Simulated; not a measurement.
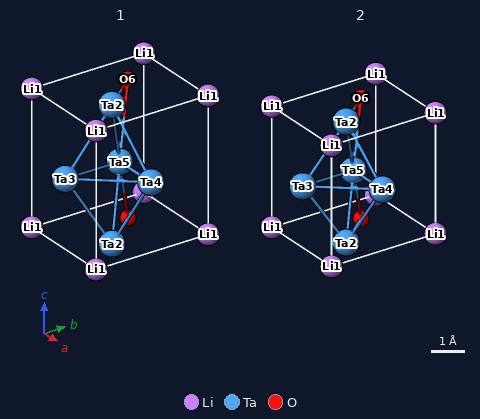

Two geometries of a crystal of LiTa₄O (a generated structure, set up in P-6m2) (coarse preliminary run), drawn at one scale. One is the start of a relaxation, the other its converged end. A ball-and-stick model of the cell of the calculation, seen slightly off an axis.

Computed with DFT PBE, scalar-relativistic, plane waves, PAW. Set-up: plane-wave cutoff 420 eV; k-point mesh 6 × 6 × 4; occupations gaussian; smearing width 0.1 eV; no spin polarisation; cell and atoms relaxed; force threshold 0.04 eV/Å; at most 70 steps.

Question: Which of the two is the end point?

Answer: Structure 1 is the relaxed one. No atom moves by more than 0.005 Å relative to the cell. The volume changes by +33.2 %, with a = b 5.111 → 5.507 Å (+7.8 %), c 3.860 → 4.427 Å (+14.7 %). Near-neighbour distances that change, for instance: Ta3–O6 2.454 → 2.751 Å, Ta2–Ta3 2.405 → 2.700 Å, Li1–Ta2 2.951 → 3.180 Å, Ta2–O6 2.951 → 3.180 Å. Bond angles that change, for instance: Ta3–Ta2–Ta3 106.7° → 110.2°, Ta3–O6–Ta3 103.7° → 107.1°, Ta3–Ta2–Ta4 62.2° → 59.4°. The space group stays P-6m2 (No. 187). The energy falls by 682 meV per atom in 7 accepted moves (9 points after the start). Largest force component: 4.5 eV/Å at the start, 0.00091 eV/Å at the end. Pressure: 54.27 GPa at the start and 0.11 GPa at the end. At 2 points the geometry stayed and the basis and grid were re-selected for the new cell (energy shift of 18.6 meV per atom at most each time). Cost: 69 s on 1 thread of Arm Neoverse V2, on a shared host, peak memory 0.38 GiB.

Limits of the set-up: the k-point mesh may be coarse for a cell with partly filled bands.
